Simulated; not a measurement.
**Band-structure calculation, with input and output: SrIF (part 2 of 2)**

Continued. System: SrIF (P4/nmm, 6 atoms in the cell). Method: DFT, r2SCAN+rVV10, plane waves, PAW, no spin polarisation; cutoff 500 eV, 8×8×4 k-mesh, Fermi–Dirac smearing of 0.03 eV. The structure was built on a prototype by a generator; it need not be a known phase. The geometry comes from this level: r2scan-rvv10.

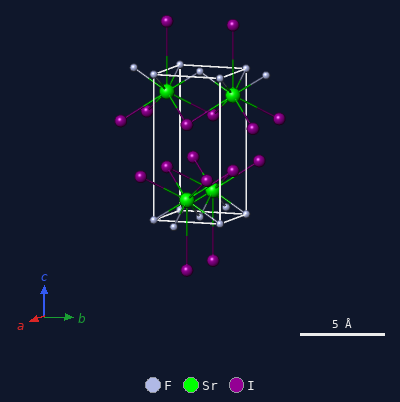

Figure 1. The input geometry (ball-and-stick view of the cell of the calculation, seen slightly off an axis; bonded neighbours outside the cell are drawn too). An atom can appear more than once, as a periodic image.

## File rho_z.tsv
```
# z_ang	rho[e/angstrom^3]
# format = dft-planar-average/11
# lattice	4.243531928	0.000000000	0.000000000
# lattice	0.000000000	4.243531928	0.000000000
# lattice	0.000000000	0.000000000	8.783540997
# sites	6
# site	9	2.121765964	2.121765964	0.000000000
# site	9	0.000000000	0.000000000	0.000000000
# site	38	2.121765964	0.000000000	7.461961868
# site	38	0.000000000	2.121765964	1.321579130
# site	53	2.121765964	0.000000000	2.916552302
# site	53	0.000000000	2.121765964	5.866988695
0.000000	1.021814e0
0.121994	9.552322e-1
0.243987	7.847665e-1
0.365981	5.835423e-1
0.487974	4.261840e-1
0.609968	3.450363e-1
0.731962	3.254778e-1
0.853955	3.376671e-1
0.975949	3.578899e-1
1.097943	3.719554e-1
1.219936	3.784300e-1
1.341930	3.825600e-1
1.463923	3.861074e-1
1.585917	3.833890e-1
1.707911	3.674798e-1
1.829904	3.388935e-1
1.951898	3.072929e-1
2.073892	2.847454e-1
2.195885	2.824396e-1
2.317879	3.245462e-1
2.439872	4.349116e-1
2.561866	5.997378e-1
2.683860	7.692044e-1
2.805853	8.891287e-1
2.927847	9.237249e-1
3.049841	8.626097e-1
3.171834	7.210259e-1
3.293828	5.379804e-1
3.415821	3.663025e-1
3.537815	2.471953e-1
3.659809	1.822969e-1
3.781802	1.432924e-1
3.903796	1.124165e-1
4.025790	8.863097e-2
4.147783	7.206150e-2
4.269777	6.235815e-2
4.391770	5.916393e-2
4.513764	6.235815e-2
4.635758	7.206150e-2
4.757751	8.863097e-2
4.879745	1.124165e-1
5.001739	1.432924e-1
5.123732	1.822969e-1
5.245726	2.471953e-1
5.367719	3.663025e-1
5.489713	5.379804e-1
5.611707	7.210259e-1
5.733700	8.626097e-1
5.855694	9.237249e-1
5.977688	8.891287e-1
6.099681	7.692044e-1
6.221675	5.997378e-1
6.343668	4.349116e-1
6.465662	3.245462e-1
6.587656	2.824396e-1
6.709649	2.847454e-1
6.831643	3.072929e-1
6.953637	3.388935e-1
7.075630	3.674798e-1
7.197624	3.833890e-1
7.319617	3.861074e-1
7.441611	3.825600e-1
7.563605	3.784300e-1
7.685598	3.719554e-1
7.807592	3.578899e-1
7.929586	3.376671e-1
8.051579	3.254778e-1
8.173573	3.450363e-1
8.295566	4.261840e-1
8.417560	5.835423e-1
8.539554	7.847665e-1
8.661547	9.552322e-1
```

## File v_z.tsv
```
# z_ang	v_es[eV]	v_tot[eV]
# format = dft-planar-average/11
# xc	r2scan
# density_cutoff_ev	2500
# datasets	F=:simpson_from_first_knot:soft:shift=0	Sr=:simpson_from_first_knot:soft:shift=0	I=:simpson_from_first_knot:soft:shift=0
# lattice	4.243531928	0.000000000	0.000000000
# lattice	0.000000000	4.243531928	0.000000000
# lattice	0.000000000	0.000000000	8.783540997
# sites	6
# site	9	2.121765964	2.121765964	0.000000000
# site	9	0.000000000	0.000000000	0.000000000
# site	38	2.121765964	0.000000000	7.461961868
# site	38	0.000000000	2.121765964	1.321579130
# site	53	2.121765964	0.000000000	2.916552302
# site	53	0.000000000	2.121765964	5.866988695
0.000000	2.275257e0	-8.961265e0
0.121994	2.429893e0	-8.748591e0
0.243987	2.924135e0	-8.098516e0
0.365981	3.692219e0	-7.082493e0
0.487974	4.417082e0	-5.914913e0
0.609968	4.705375e0	-5.206352e0
0.731962	3.857019e0	-5.757260e0
0.853955	1.866232e0	-7.464514e0
0.975949	-3.178164e-1	-9.556551e0
1.097943	-2.229259e0	-1.155729e1
1.219936	-3.516667e0	-1.306879e1
1.341930	-3.939214e0	-1.373417e1
1.463923	-3.443514e0	-1.345759e1
1.585917	-2.168305e0	-1.226821e1
1.707911	-4.249849e-1	-1.057673e1
1.829904	1.326558e0	-8.866984e0
1.951898	2.660272e0	-7.471742e0
2.073892	3.430888e0	-6.674475e0
2.195885	3.801829e0	-6.267774e0
2.317879	4.068653e0	-5.967630e0
2.439872	4.455196e0	-5.537822e0
2.561866	4.992732e0	-4.993148e0
2.683860	5.583094e0	-4.495833e0
2.805853	6.108157e0	-4.012965e0
2.927847	6.467370e0	-3.594289e0
3.049841	6.631337e0	-3.288994e0
3.171834	6.671404e0	-3.078111e0
3.293828	6.724202e0	-2.683996e0
3.415821	6.932744e0	-2.114729e0
3.537815	7.393823e0	-1.229358e0
3.659809	8.129537e0	4.788119e-2
3.781802	9.060088e0	1.484201e0
3.903796	1.000484e1	2.968762e0
4.025790	1.075926e1	4.134199e0
4.147783	1.123634e1	4.909957e0
4.269777	1.148780e1	5.335486e0
4.391770	1.156856e1	5.477496e0
4.513764	1.148780e1	5.335486e0
4.635758	1.123634e1	4.909957e0
4.757751	1.075926e1	4.134199e0
4.879745	1.000484e1	2.968762e0
5.001739	9.060088e0	1.484201e0
5.123732	8.129537e0	4.788119e-2
5.245726	7.393823e0	-1.229358e0
5.367719	6.932744e0	-2.114729e0
5.489713	6.724202e0	-2.683996e0
5.611707	6.671404e0	-3.078111e0
5.733700	6.631337e0	-3.288994e0
5.855694	6.467370e0	-3.594289e0
5.977688	6.108157e0	-4.012965e0
6.099681	5.583094e0	-4.495833e0
6.221675	4.992732e0	-4.993148e0
6.343668	4.455196e0	-5.537822e0
6.465662	4.068653e0	-5.967630e0
6.587656	3.801829e0	-6.267774e0
6.709649	3.430888e0	-6.674475e0
6.831643	2.660272e0	-7.471742e0
6.953637	1.326558e0	-8.866984e0
7.075630	-4.249849e-1	-1.057673e1
7.197624	-2.168305e0	-1.226821e1
7.319617	-3.443514e0	-1.345759e1
7.441611	-3.939214e0	-1.373417e1
7.563605	-3.516667e0	-1.306879e1
7.685598	-2.229259e0	-1.155729e1
7.807592	-3.178164e-1	-9.556551e0
7.929586	1.866232e0	-7.464514e0
8.051579	3.857019e0	-5.757260e0
8.173573	4.705375e0	-5.206352e0
8.295566	4.417082e0	-5.914913e0
8.417560	3.692219e0	-7.082493e0
8.539554	2.924135e0	-8.098516e0
8.661547	2.429893e0	-8.748591e0
```

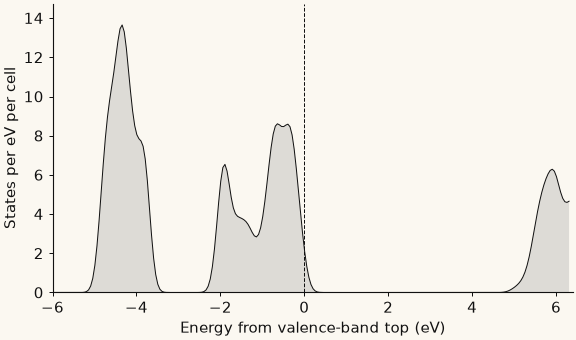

Figure 2. Density of states (the curve is built from the levels of the k mesh with Gaussians 0.3 eV wide, which also blur the band edges), with energies from the valence-band top. There is a gap of 4.95 eV on the k-point mesh. Small ripples come from the finite k-point mesh.

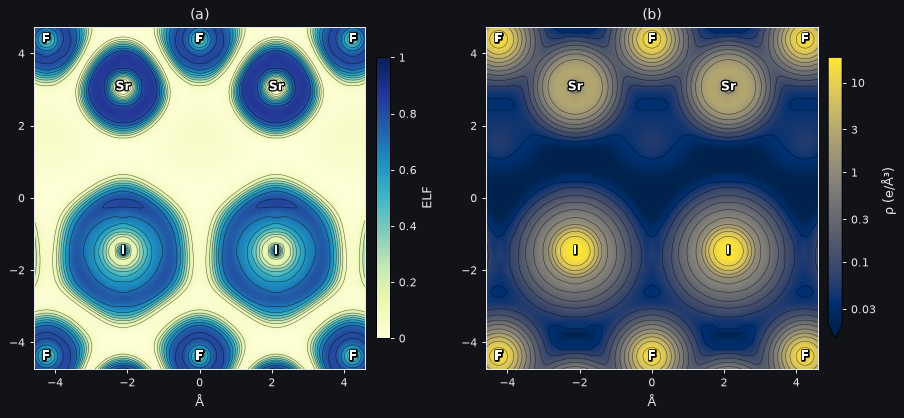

Figure 3. (a) electron localisation function; (b) valence pseudo-density on the (100) plane of the conventional cell. Sr–F (2.50 Å): ρ is about 0.22 e/Å³ halfway; the ELF is about 0.05 at the midpoint (two separate closed shells). Away from the nuclei the density in this plane falls to 0.01 e/Å³ at its lowest. The strong features right at Sr lie inside the PAW spheres (semicore, d or f shells) and say nothing about bonding. Core electrons are frozen (PAW), so the fields are smoothed inside the atomic spheres.

This output came from the following input.

## The input
```yaml
crystal:
  lattice:
    - [4.2435319282, 0.0, 0.0]
    - [0.0, 4.2435319282, 0.0]
    - [0.0, 0.0, 8.7835409973]
  atoms:
    - { symbol: F, position: [0.5, 0.5, 0.0] }
    - { symbol: F, position: [0.0, 0.0, 0.0] }
    - { symbol: Sr, position: [0.5, 0.0, 0.8495391403] }
    - { symbol: Sr, position: [0.0, 0.5, 0.1504608597] }
    - { symbol: I, position: [0.5, 0.0, 0.33204744] }
    - { symbol: I, position: [0.0, 0.5, 0.66795256] }
kpoints:
  mp_grid: { grid: [8, 8, 4] }
  band_path:
    path:
      - [0.0, 0.0, 0.0]
      - [0.0, 0.5, 0.0]
      - [0.5, 0.5, 0.0]
      - [0.0, 0.0, 0.5]
      - [0.0, 0.5, 0.5]
      - [0.5, 0.5, 0.5]
    npoints: 1
hamiltonian:
  xc: r2scan
  dispersion: rvv10
scf:
  occupations: { method: fermi_dirac, width: 0.03 }
  n_extra_bands: 5
output:
  forces: true
  stress: true
  eigenvalues: true
  write_density: true
  write_potential: true
  elf: true
  volumetric_format: npy
```

Run as:
```bash
dft run input.yaml --threads 2 --pin off --max-ram 2211MiB --backend cpu --events-out ev --progress --plain --runs-dir out
```

## Key numbers

| quantity | value |
| --- | --- |
| outcome | converged |
| space group (tolerance 0.01 Å) | P4/nmm (129) |
| electrons treated | 68 |
| free energy | −23791.0859 eV |
| Fermi energy | 8.155 eV |
| gap on the k-point mesh | 4.95 eV |
| pressure | 0.02 GPa |
| largest force (length of the vector) | 0.007 eV/Å |
| hardware | 2 threads of Arm Neoverse V2, 24 GiB of memory available, shared host |
| wall time | 27 s (CPU time 53 s) |
| peak memory | 0.97 GiB |

## Notes

Spin-orbit coupling is left out, which matters for I.
